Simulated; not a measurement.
**Density-of-states calculation of KH2I3O**

System: KH2I3O (P1, 14 atoms in the cell).
Method: DFT with r2SCAN, PAW plane waves, no spin polarisation.

The structure is a generated one, with these elements put on the sites of a known structure type; it need not be a known phase. Figures and captions count atoms from 1; the log counts them from 0 in places.

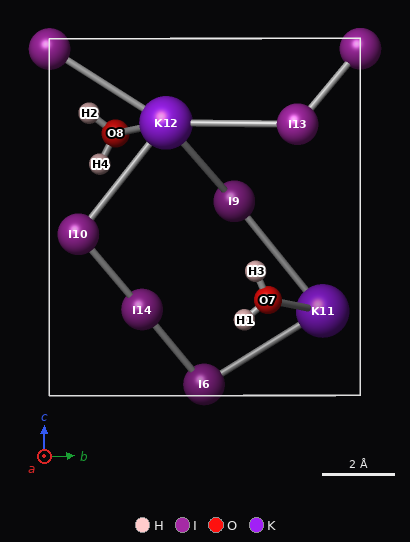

Fig. 1: The structure as given in the input (ball-and-stick view of the cell of the calculation, set on other vectors, along the a axis; atoms are numbered from 1 in the order of the input).

Results in brief:

- outcome: converged
- space group (tolerance 0.01 Å): P1 (1)
- electrons treated: 136
- free energy: −49461.3683 eV
- Fermi energy: 3.778 eV
- pressure: 2.24 GPa
- electronic character: gap of 1.92 eV
- largest force (length of the vector): 7.848 eV/Å
- hardware: 1 thread of an x86-64 CPU, shared host
- wall time: 3.4 min
- peak memory: 1.3 GiB

Spin-orbit coupling is left out, which matters for I.

Input:
```yaml
crystal:
  lattice:
    - [4.57374289, 0.21281802, -0.07430617]
    - [0.46191027, 9.9832367, -0.00577099]
    - [0.17376419, 0.00957649, 8.66163727]
  atoms:
    - { symbol: H, position: [0.387718, 0.787852, 0.37274] }
    - { symbol: H, position: [0.884716, 0.208727, 0.872515] }
    - { symbol: H, position: [0.374293, 0.652174, 0.336499] }
    - { symbol: H, position: [0.876421, 0.351394, 0.838083] }
    - { symbol: I, position: [0.390297, 0.02897, 0.999614] }
    - { symbol: I, position: [0.888173, 0.968749, 0.502677] }
    - { symbol: O, position: [0.397888, 0.732456, 0.297016] }
    - { symbol: O, position: [0.895867, 0.265686, 0.787288] }
    - { symbol: I, position: [0.922981, 0.45605, 0.405309] }
    - { symbol: I, position: [0.424829, 0.547799, 0.906887] }
    - { symbol: K, position: [0.897013, 0.763264, 0.121234] }
    - { symbol: K, position: [0.398508, 0.236075, 0.624908] }
    - { symbol: I, position: [0.166626, 0.240279, 0.201791] }
    - { symbol: I, position: [0.662022, 0.758749, 0.701956] }
kpoints:
  mp_grid: { grid: [4, 2, 2], shift: [0.5, 0.0, 0.5] }
magnetization:
  spin_polarized: false
scf:
  occupations: { method: fermi_dirac, width: 0.1006 }
  lower_state_search: "off"
  max_iter: 200
hamiltonian:
  pseudopotentials: { kind: paw }
  xc: r2scan
basis:
  ecutwfc: 500
  fft_grid_basis: typed
output:
  forces: true
  stress: true
  eigenvalues: true
  bader: true
  populations: true
  elf: true
  write_potential: true
  volumetric_format: npy
  dos:
    e_range: [-12, 8]
    de: 0.05
    projected: { site_lists: { H: [H], I: [I], K: [K], O: [O] } }
    method: { smearing: { sigma: 0.1, scheme: gaussian } }
checkpoint:
  read: saved_state
```

Output:
```
Engine: dft, x86_64-unknown-linux-gnu
Pseudopotentials: kind: paw
Pseudopotential: H, paw, valence charge 1, recommended cutoff 500 eV (meta_gga), H.paw
Pseudopotential: I, paw, valence charge 17, recommended cutoff 500 eV (meta_gga), I.paw
Pseudopotential: O, paw, valence charge 6, recommended cutoff 500 eV (meta_gga), O.paw
Pseudopotential: K, paw, valence charge 9, recommended cutoff 500 eV (meta_gga), K.paw
Functional definition: r2SCAN
  parameter k0 = 0.174
  parameter k1 = 0.065
  parameter a1 = 4.9479
  exchange = r2scan_x(k0 = k0, k1 = k1, a1 = a1)
  correlation = r2scan_c
Crystal: 14 atoms, lattice volume = 394.774 Å³
Basis set: ecut = 500 eV, 10023 PW (Γ), exchange–correlation on 144×300×256 points (64 copies of the dense FFT grid, shifted against one another)
Bands: 82, of which v1, the nominal top of the filled ones, is band 68 counted from 1 (67 counted from 0)
Symmetry: 1 space group operations
Space group: P1 (ITA 1), of the structure as read, at distance tolerance 7.3e-5 Å
k-points: 8 of 16 (time reversal used)
Non-local potential: H, projectors of the file, l = 0: 2, l = 1: 1
Non-local potential: I, projectors of the file, l = 0: 2, l = 1: 2, l = 2: 2, l = 3: 2
Non-local potential: O, projectors of the file, l = 0: 2, l = 1: 2, l = 2: 1
Non-local potential: K, projectors of the file, l = 0: 3, l = 1: 2, l = 2: 2
PAW form: soft (Blöchl's): semilocal exchange-correlation on the pseudo side does not see the compensation charge
PAW frozen core: I, regenerated for the run's functional (the file was generated under x = pbe(κ = 0.804, μ = 0.2195149727645171), c = pbe(β = 0.06672455060314922))
PAW frozen core: O, regenerated for the run's functional (the file was generated under x = pbe(κ = 0.804, μ = 0.2195149727645171), c = pbe(β = 0.06672455060314922))
PAW frozen core: K, regenerated for the run's functional (the file was generated under x = pbe(κ = 0.804, μ = 0.2195149727645171), c = pbe(β = 0.06672455060314922))
PAW one-centre angular grid: H, 302 points (default); XC on 160 Gauss nodes
PAW one-centre angular grid: I, 590 points (default); XC on 160 Gauss nodes
PAW one-centre angular grid: O, 302 points (default); XC on 160 Gauss nodes
PAW one-centre angular grid: K, 302 points (default); XC on 160 Gauss nodes
Initial density: read from a saved state, or passed on in memory by an earlier SCF of this step, an earlier step, the calling program or the single point that the run made first
Initial wavefunctions: pseudopotential atomic-orbital guess
Functional: x = r2scan, c = r2scan; τ floored in thin density (d = 2e-4 eV/Å³)
iter 1 solved again at ethr=7.18e-7 eV; its pass at ethr=3.10e-3 eV (dr2=9.76e-4 eV) is discarded
SCF iter   1: F=-49461.367855 eV  HF=-49461.360446 eV  |F-HF|=7.41e-3  |Δ(HF+E_count)|=         —  Δρ=5.71e-4  dr2=6.58e-4  dr2_τ=2.92e-4  ethr=7.18e-7  ⟨swp⟩=4.4  Hψ=4780  notcnv=0
preconditioner: auto → Resta (q_TF=auto, 2.284 Å⁻¹)  ε∞=2.6  [insulator: Δε(μ)=1.911 eV  Ē_g=12.284 eV  σ=0.101 eV  W_gap=1.00  n_scr=80 (ndim 8)  ℏωp=15.4 eV  f_vac=0.128  D(μ)=0.00/eV (n_scr^D=0)  ε∞_Penn≈2.6]
SCF iter   2: F=-49461.368258 eV  HF=-49461.367743 eV  |F-HF|=5.15e-4  |Δ(HF+E_count)|=   7.30e-3  Δρ=3.03e-4  dr2=1.83e-4  dr2_τ=1.02e-4  ethr=4.84e-7  ⟨swp⟩=2.0  Hψ=1053  notcnv=0
SCF iter   3: F=-49461.368311 eV  HF=-49461.368301 eV  |F-HF|=9.84e-6  |Δ(HF+E_count)|=   5.58e-4  Δρ=6.36e-5  dr2=2.47e-5  dr2_τ=2.51e-6  ethr=1.35e-7  ⟨swp⟩=2.0  Hψ=992  notcnv=0
SCF iter   4: F=-49461.368303 eV  HF=-49461.368302 eV  |F-HF|=1.25e-6  |Δ(HF+E_count)|=   5.40e-7  Δρ=2.42e-5  dr2=2.78e-6  dr2_τ=3.23e-7  ethr=1.82e-8  ⟨swp⟩=2.0  Hψ=936  notcnv=0
SCF iter   5: F=-49461.368304 eV  HF=-49461.368304 eV  |F-HF|=2.80e-7  |Δ(HF+E_count)|=   1.93e-6  Δρ=9.17e-6  dr2=3.88e-7  dr2_τ=6.51e-8  ethr=2.04e-9  ⟨swp⟩=2.0  Hψ=960  notcnv=0
SCF iter   6: F=-49461.368304 eV  HF=-49461.368304 eV  |F-HF|=1.78e-9  |Δ(HF+E_count)|=   4.25e-7  Δρ=2.81e-6  dr2=3.42e-8  dr2_τ=3.56e-9  ethr=7.35e-11  ⟨swp⟩=15.6  Hψ=5108  notcnv=0
SCF 1 converged in 6 iterations: F = -49461.368304 eV  dr2 = 3.42e-8
  greatest PAW one-centre occupation: 0.999 electrons in one spin orbital (limit 2), on the I atom at site 12 (counted from 0), in its partial waves of l = 2
SCF converged after 6 iterations
Free energy (F): -49461.368304 eV
Harris-Foulkes:  -49461.368304 eV  (|F-HF|=1.78e-9)
Internal energy: -49461.368088 eV  (E = F + TS)
E sigma→0 (E₀):  -49461.368196 eV
Entropy (-TS):   -0.000216 eV (-0.015 meV/atom)
Fermi energy:    3.777990 eV
--- Per-component energies (eV) ---
  E_band       = -2918.151644
  E_kinetic    = 2054.082552
  E_local      = -15284.514149  (includes V_loc(G=0)·N_el)
  E_nonlocal   = -417.831021
  E_hartree    = 7400.231543
  E_xc         = -1174.891521
  E_vxc        = -1474.204003  (∫ρ·V_xc dr)
  E_paw        = -30927.839511  (= ΣΔE_a)
  E_vpaw       = -2686.386727  (= ΣTr[D̂ρ^β])
  E_aug_tail   = -0.000135  (compensation charges beyond the density's cutoff)
  E_vtau       = 90.237254  (kinetic-family band-sum trace: ∫τ·v_τ [+ j·A + Jᵃ·Aᵃ] dr)
  E_ewald      = -11110.587912
  E_core_change = -0.017934  (= ΣΔE_core)
  E_smearing   = -0.000216  (= −TS)
  E_closure    = 0.000000  (closes the sum)
  Σ components = -49461.368304   (vs F -49461.368304, Δ=0.00e0)
--- Forces (eV/Å), atoms counted from 1 ---
  atom   1  H     -0.08468455     5.12942150     5.91282063
  atom   2  H     -0.04670598    -1.43832367     1.19986195
  atom   3  H     -0.67103621    -4.68526843     1.88234148
  atom   4  H     -0.07950131     0.66225240    -0.09908448
  atom   5  I      0.13841308    -0.30253755    -0.30578268
  atom   6  I     -0.10614478    -0.18403175     0.05600665
  atom   7  O      0.78020300    -0.46088680    -7.79534033
  atom   8  O      0.09247652     0.77016343    -1.01239020
  atom   9  I     -0.06795794     0.19845974     0.13215909
  atom  10  I      0.14780327     0.17870360    -0.14052321
  atom  11  K     -0.01888004    -0.02259972     0.03013208
  atom  12  K      0.01158600     0.03732590    -0.05274808
  atom  13  I     -0.09283924     0.16117856     0.15495141
  atom  14  I     -0.00272284    -0.04384075     0.03753196
  max |Σ_I F_I| component: 6.37e-5 eV/Å
--- Stress (GPa, compression-positive) ---
        0.603289      -0.828654      -0.013166
       -0.828653       3.634018       1.225098
       -0.013165       1.225106       2.495280
  P = ⅓ Tr σ = 2.2442 GPa (22.442 kbar)
--- Band table (eV; the first three rows and the last of 8) ---
  k-point 0: bands = ["-42.7001", "-42.6571", "-42.5942", "-42.5739", "-42.5461", "-42.5283", "-42.2276", "-42.2268", "-42.1800", "-42.1794", "-41.9932", "-41.9603", "-41.9342", "-41.9242", "-41.9022", "-41.8943", "-41.8705", "-41.8194", "-41.8084", "-41.7467", "-41.7449", "-41.7434", "-41.7237", "-41.7224", "-41.6953", "-41.6855", "-41.6518", "-41.6502", "-41.5333", "-41.5319", "-27.0286", "-26.9429", "-19.8098", "-18.9758", "-10.1365", "-9.9553", "-9.8268", "-9.7689", "-9.7214", "-9.6866", "-9.6745", "-9.6327", "-8.8408", "-8.8074", "-8.0927", "-7.8552", "-6.5782", "-5.4494", "-2.3998", "-2.2172", "-1.0812", "-0.8281", "-0.1575", "-0.0397", "0.7114", "0.8714", "1.2535", "1.2983", "1.4455", "1.7976", "1.8999", "1.9671", "2.0701", "2.1269", "2.3988", "2.4750", "2.5095", "2.7700", "4.9352", "5.5395", "8.1630", "8.8645", "9.0009", "9.3519", "9.5736", "9.6763", "9.9295", "10.1486", "10.2727", "10.3397", "10.4353", "10.9500"]
  k-point 1: bands = ["-42.7001", "-42.6571", "-42.5942", "-42.5739", "-42.5461", "-42.5283", "-42.2276", "-42.2268", "-42.1800", "-42.1794", "-41.9932", "-41.9603", "-41.9342", "-41.9242", "-41.9022", "-41.8943", "-41.8705", "-41.8194", "-41.8084", "-41.7467", "-41.7449", "-41.7434", "-41.7237", "-41.7224", "-41.6953", "-41.6855", "-41.6518", "-41.6502", "-41.5333", "-41.5319", "-27.0286", "-26.9429", "-19.8099", "-18.9758", "-10.1292", "-9.9793", "-9.8241", "-9.7644", "-9.7229", "-9.6810", "-9.6655", "-9.6335", "-8.8399", "-8.8139", "-8.0656", "-7.8813", "-6.5775", "-5.4489", "-2.4003", "-2.2192", "-1.0299", "-0.7882", "-0.1668", "-0.0655", "0.6098", "0.6807", "1.1768", "1.3640", "1.4324", "1.7850", "1.9406", "2.0024", "2.0364", "2.1852", "2.4833", "2.6087", "2.7053", "2.7785", "4.7774", "5.3116", "8.0734", "9.1153", "9.1744", "9.3417", "9.6327", "9.7004", "9.7707", "10.0180", "10.1720", "10.3860", "10.5649", "10.7803"]
  k-point 2: bands = ["-42.7001", "-42.6571", "-42.5942", "-42.5739", "-42.5461", "-42.5283", "-42.2276", "-42.2268", "-42.1800", "-42.1794", "-41.9932", "-41.9603", "-41.9342", "-41.9242", "-41.9022", "-41.8943", "-41.8705", "-41.8194", "-41.8084", "-41.7467", "-41.7449", "-41.7434", "-41.7237", "-41.7224", "-41.6953", "-41.6855", "-41.6518", "-41.6502", "-41.5333", "-41.5319", "-27.0286", "-26.9429", "-19.8099", "-18.9758", "-10.1392", "-9.9890", "-9.7993", "-9.7656", "-9.7219", "-9.6824", "-9.6551", "-9.6322", "-8.8745", "-8.8031", "-8.0566", "-7.8828", "-6.5774", "-5.4496", "-2.3907", "-2.2131", "-1.0417", "-0.7965", "-0.1536", "-0.0448", "0.5807", "0.6313", "1.2518", "1.3554", "1.5444", "1.6523", "1.9645", "2.0104", "2.0874", "2.1216", "2.4908", "2.5700", "2.6788", "2.7800", "4.7773", "5.3135", "8.5337", "8.7510", "9.1540", "9.2302", "9.6432", "9.7870", "10.0637", "10.2039", "10.3640", "10.5156", "10.5663", "10.6140"]
  k-point 7: bands = ["-42.7001", "-42.6571", "-42.5942", "-42.5738", "-42.5461", "-42.5283", "-42.2276", "-42.2268", "-42.1800", "-42.1793", "-41.9932", "-41.9603", "-41.9342", "-41.9242", "-41.9022", "-41.8942", "-41.8705", "-41.8194", "-41.8084", "-41.7467", "-41.7450", "-41.7433", "-41.7237", "-41.7223", "-41.6953", "-41.6855", "-41.6518", "-41.6501", "-41.5334", "-41.5319", "-27.0261", "-26.9400", "-19.8127", "-18.9817", "-10.0575", "-9.9133", "-9.7955", "-9.7602", "-9.7417", "-9.6848", "-9.6670", "-9.6164", "-8.7939", "-8.7739", "-8.0628", "-7.8441", "-6.6047", "-5.4741", "-2.3116", "-2.1520", "-1.0955", "-0.8986", "-0.2587", "-0.1672", "0.4317", "0.4989", "0.8477", "0.9840", "1.4690", "1.4938", "1.6993", "1.7545", "1.8436", "1.9524", "2.3751", "2.4591", "2.4881", "2.5660", "4.8462", "5.5102", "8.7293", "8.9226", "9.4338", "9.5990", "9.7303", "9.8321", "9.9852", "10.0465", "10.2526", "10.3960", "10.7370", "11.0166"]
--- Löwdin populations: 14 sites ---
  site symbol       q [e]
     0      H      0.5699
     1      H      0.5927
     2      H      0.5760
     3      H      0.6022
     4      I     17.2787
     5      I     17.2807
     6      O      6.7774
     7      O      6.7501
     8      I     17.3234
     9      I     17.3162
    10      K      8.2658
    11      K      8.2627
    12      I     16.9819
    13      I     16.9841
  spilling = 0.003221 (of n_electrons = 136.000000)
--- Bader charges: 14 sites ---
  site symbol  charge [e]  shift [e]
     0      H      0.6182     0.0077
     1      H      0.5925     0.0032
     2      H      0.6145     0.0059
     3      H      0.5879     0.0022
     4      I     -0.3899     0.0000
     5      I     -0.3778     0.0000
     6      O     -1.2725     0.0136
     7      O     -1.2275     0.0054
     8      I     -0.4248     0.0000
     9      I     -0.4142     0.0000
    10      K      0.8618     0.0000
    11      K      0.8615     0.0000
    12      I     -0.0106     0.0000
    13      I     -0.0191     0.0000
  estimated error of the sums over rays = 2.6e-4 e
```

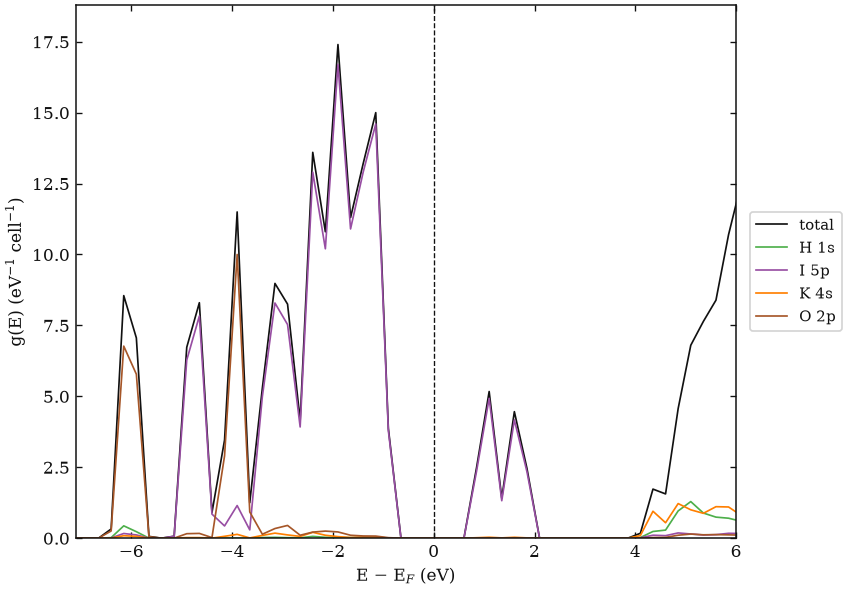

Fig. 2: Density of states (projected on Löwdin-orthogonalised atomic shells), with energies from the Fermi level. There is a gap of 1.92 eV on the k-point mesh.

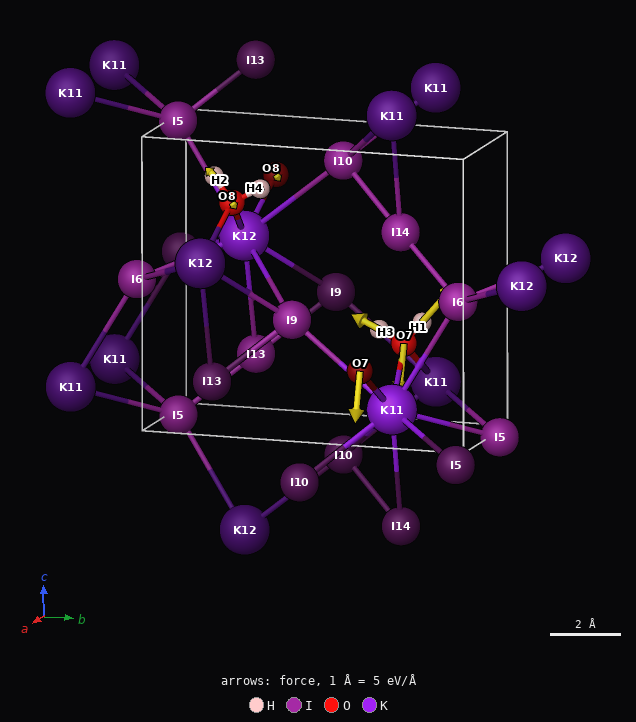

Fig. 3: Forces on the atoms as yellow arrows (ball-and-stick view of the cell of the calculation, seen slightly off an axis; neighbours outside the cell are drawn fainter; atoms are numbered from 1 in the order of the input); the smallest are left out. The largest act on O7 (7.85 eV/Å); H1 (7.83 eV/Å); H3 (5.09 eV/Å). The geometry is not a stationary point of this energy.

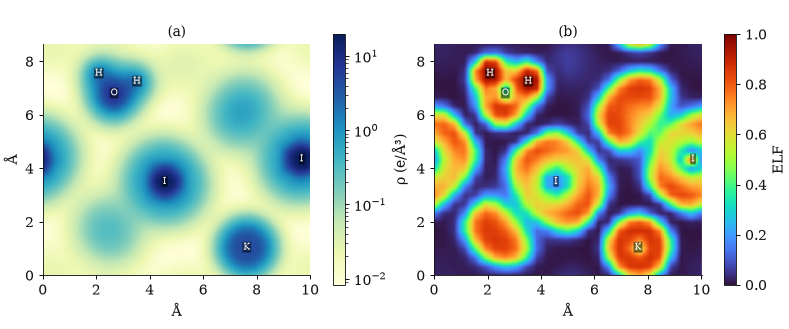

Fig. 4: (a) valence pseudo-density; (b) electron localisation function on the plane of lattice vectors 2 and 3 of the input at fractional height 0.885 along vector 1, interpolated from points about 0.3 Å apart. The plane passes within 0.2 Å of H, I, O and K sites. The density in this plane falls to 0.0085 e/Å³ at its lowest. The fields are smooth PAW fields, not the true ones close to the nuclei.

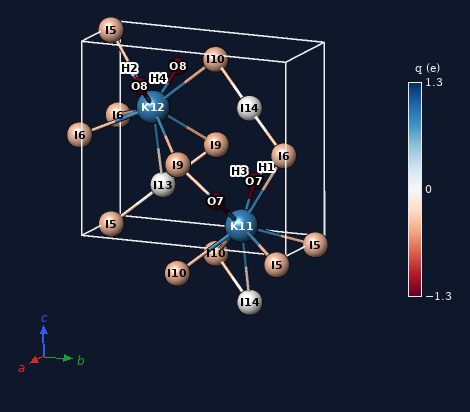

Fig. 5: Bader charges, as the colour of each atom (ball-and-stick view of the cell of the calculation, seen slightly off an axis; bonded neighbours outside the cell are drawn too; atoms are numbered from 1 in the order of the input). By element: H +0.59 to +0.62, I −0.42 to −0.01, O −1.27 to −1.23 and K +0.86 e.
